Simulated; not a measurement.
## InHg: a failed or faulty run and its cure

System: InHg (R-3m, 2 atoms in the cell).
Method of run A: DFT, PBE, all-electron LAPW.

Text and figures count atoms from 1; the logs count them from 0 in places.

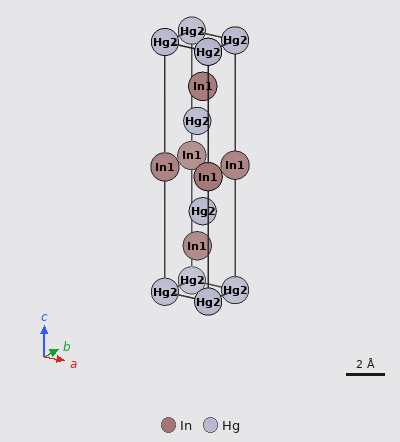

The structure (spheres-only view of the cell 3 times as large as that of the calculation, set on its symmetry axes, seen slightly off an axis; atoms are numbered from 1 in the order of the input).

### Input, run A
```yaml
crystal:
  lattice:
    - [1.8748925547, 1.0824697212, 4.4798816188]
    - [-1.8748925547, 1.0824697212, 4.4798816188]
    - [0.0, -2.1649394424, 4.4798816188]
  atoms:
    - { symbol: In, position: [0.5, 0.5, 0.5] }
    - { symbol: Hg, position: [0.0, 0.0, 0.0] }
kpoints:
  mp_grid: { grid: [14, 14, 14] }
  band_path:
    path:
      - [0.0, 0.0, 0.0]
      - [0.5, 0.5, 0.5]
      - [0.7944102551, 0.2055897449, 0.5]
      - [0.5, -0.2055897449, 0.2055897449]
      - [0.5, 0.0, 0.0]
      - [0.0, 0.0, 0.0]
      - [0.3527948725, -0.3527948725, 0.0]
      - [0.6472051275, 0.0, 0.3527948725]
      - [0.5, 0.0, 0.5]
    npoints: 14
scf:
  occupations: { method: fermi_dirac, width: 0.05 }
  max_iter: 50
hamiltonian:
  xc: pbe
  pseudopotentials: { kind: all_electron, lapw: { basis_error: 0.0005 } }
output:
  forces: true
  stress: true
  eigenvalues: true
  populations: true
magnetization:
  spin_polarized: "yes please"
```

Command:
```bash
dft run input.yaml --threads 2 --pin off --max-ram 5120MiB --backend cpu --events-out ev --progress --plain --runs-dir out
```

Hardware: 2 threads of Arm Neoverse V2, 24 GiB of memory available, shared host.

### Output (run A)
```
Error: YAML parse error: error: line 35 column 19: invalid boolean (strict mode expects true/false)
  --> <input>:35:19
   |
33 |   populations: true
34 | magnetization:
35 |   spin_polarized: "yes please"
   |                   ^ invalid boolean (strict mode expects true/false)
```

Diagnose this run and give a change of the input that cures it.

A setting was made wrong on purpose: a value of the wrong type (`magnetization.spin_polarized`). The program refused the input: “YAML parse error: error: line 35 column 19: invalid boolean (strict mode expects true/false) --> <input>:35:19 | 33 | populations: true 34 | magnetization: 35 | spin_polarized: "yes please" | ^ invalid boolean (strict mode expects true/false)”

A run of the same system that converges differs from this input as follows (lines with − go, lines with + come):
```diff
-  max_iter: 50
-magnetization:
-  spin_polarized: "yes please"
```

### Output, shortened to warnings, some set-up lines, iterations and results (run B)
```
Basis set: ecut = 219.26289033810028 eV, 395 PW (Γ), FFT grids on a1−a3, a2−a3, a3, exchange–correlation at level 2
Symmetry: 12 space group operations
k-points: 288 of 2744
Initial density: superposition of atomic densities (chi_scale 0.1, normalization cell, long waves kept (reshape's long-wave potential 0.00 eV rms))
[...]
SCF iter   1: F=—  HF=-693875.965600 eV  |F-HF|=—  |Δ(HF+E_count)|=         —  Δρ=9.93e-3  dr2=8.17e-2  ethr=1.48e-4  ⟨swp⟩=3.0  Hψ=60698  notcnv=0
SCF iter   2: F=—  HF=-693875.989738 eV  |F-HF|=—  |Δ(HF+E_count)|=   2.41e-2  Δρ=2.18e-3  dr2=5.24e-3  ethr=9.53e-6  ⟨swp⟩=2.0  Hψ=50826  notcnv=0
SCF iter   3: F=—  HF=-693875.849737 eV  |F-HF|=—  |Δ(HF+E_count)|=   1.40e-1  Δρ=1.69e-3  dr2=1.50e-3  ethr=9.53e-6  ⟨swp⟩=3.0  Hψ=31280  notcnv=0
SCF iter   4: F=—  HF=-693875.847966 eV  |F-HF|=—  |Δ(HF+E_count)|=   1.77e-3  Δρ=5.91e-4  dr2=1.77e-4  ethr=2.73e-6  ⟨swp⟩=2.4  Hψ=27681  notcnv=0
SCF iter   5: F=—  HF=-693875.847944 eV  |F-HF|=—  |Δ(HF+E_count)|=   2.25e-5  Δρ=1.77e-4  dr2=1.51e-5  ethr=3.22e-7  ⟨swp⟩=3.0  Hψ=28097  notcnv=0
SCF iter   6: F=—  HF=-693875.847970 eV  |F-HF|=—  |Δ(HF+E_count)|=   2.63e-5  Δρ=3.19e-5  dr2=6.28e-7  ethr=2.74e-8  ⟨swp⟩=3.0  Hψ=28461  notcnv=0
SCF iter   7: F=—  HF=-693875.847968 eV  |F-HF|=—  |Δ(HF+E_count)|=   1.54e-6  Δρ=1.47e-5  dr2=1.23e-7  ethr=1.14e-9  ⟨swp⟩=3.0  Hψ=28113  notcnv=0
SCF iter   8: F=-693875.847968 eV  HF=-693875.847968 eV  |F-HF|=1.98e-9  |Δ(HF+E_count)|=   1.55e-7  Δρ=2.16e-6  dr2=2.48e-9  ethr=2.24e-10  ⟨swp⟩=3.0  Hψ=28397  notcnv=0
SCF 1 converged in 8 iterations: F = -693875.847968 eV  dr2 = 2.48e-9
NSCF: frozen V_eff on 113 k-points
SCF converged after 8 iterations
Free energy (F): -693875.847968 eV
Harris-Foulkes:  -693875.847968 eV  (|F-HF|=1.98e-9)
Internal energy: -693875.840921 eV  (E = F + TS)
E sigma→0 (E₀):  -693875.844445 eV
Entropy (-TS):   -0.007047 eV (-3.524 meV/atom)
Fermi energy:    14.020929 eV
--- Per-component energies (eV) ---
  E_band       = -2051.593629
  E_kinetic    = 778718.181025
  E_xc         = -14487.813599
  E_electrostatic = -1458106.208348  (all electrons and nuclei)
  E_smearing   = -0.007047  (= −TS)
  E_closure    = 0.000000  (closes the sum)
  E_atoms      = -693873.098572  (free atoms, spherical and without spin; not in F)
  Σ components = -693875.847968   (vs F -693875.847968, Δ=0.00e0)
  Basis errors (estimates in eV, not in F): energy 1.6e-4 per atom: plane waves 1.5e-4 (7.7e-5 summed), levels above the bands 3.6e-70, relativity 1.0e-8, radial functions 1.3e-5, core shells 2.1e-7; eigenvalues (radial functions only) 1.1e-6; not estimated: angular momenta, meshes, grids; target …
--- Forces (eV/Å), atoms counted from 1 ---
  atom   1  In     0.00000000     0.00000000    -0.00000000
  atom   2  Hg     0.00000000     0.00000000    -0.00000000
  max |Σ_I F_I| component: 9.20e-31 eV/Å
--- Stress (GPa, compression-positive) ---
       -0.005081       0.000000       0.000000
        0.000000      -0.005081      -0.000000
        0.000000      -0.000000      -0.003108
  P = ⅓ Tr σ = -0.0044 GPa (-0.044 kbar)
--- Löwdin populations: 2 sites ---
  site symbol       q [e]
     0     In     49.7463
     1     Hg     79.1222
  spilling = 0.001019 (of n_electrons = 129.000000)
```

### The two runs side by side

| quantity | run A | run B |
| --- | --- | --- |
| outcome | refused | converged |
| free energy per atom (eV) | – | −346937.9240 |
| pressure (GPa) | – | 0.00 |
| volume per atom (Å³) | – | 27.28 |
| largest force (eV/Å) | – | 0.000 |
| SCF iterations | – | 8 |
| irreducible k-points | – | 288 |
| plane waves at Γ | – | 395 |

Notes on run B: Spin–orbit coupling is left out, which matters for Hg.
